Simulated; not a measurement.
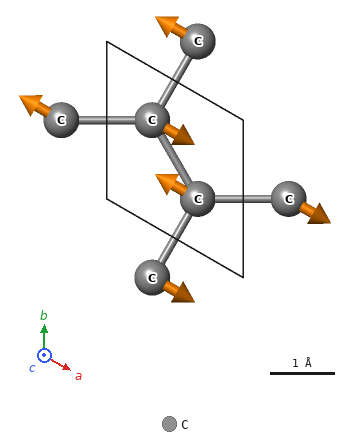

One vibrational mode of solid C (a generated structure) at the zone centre. The orange arrows are the displacements of the atoms (eigenvector over the root of the mass), of arbitrary overall length and sign. Style: ball-and-stick. Shown: the cell of the calculation, along the c axis.

Computed with an electronic-structure code, DFT PBE, scalar-relativistic, plane waves, PAW. Settings: plane-wave cutoff 420 eV; k-point mesh 24 × 24 × 12; occupations fermi dirac; smearing width 0.15 eV; no spin polarisation.

The frequencies depend somewhat on the k-mesh and the smearing.

Question: What mode is this, and where does it lie in the spectrum?

Answer: This is the E₂g mode (doubly degenerate; one member of the set is drawn) at 1555 cm⁻¹, the highest optical level, Raman-active by symmetry. All motion is along a; atoms of one kind move against one another, with no net shift of their sublattice; it stretches short C–C bonds (1.42 Å).

Limits of the set-up: without a dispersion correction the spacing of layers or molecules that only dispersion holds together is unreliable.

The PBE phonon run behind this took 83 s of wall time on one thread of Intel Xeon at 2.5 GHz (Skylake/Cascade Lake), with a peak memory of 0.84 GiB. The command was `dft run input.yaml --threads 1 --pin off --max-ram 2560MiB --backend cpu --events-out ev --progress --plain --runs-dir out`. The host was shared, so the time is rough. The program was a development build.
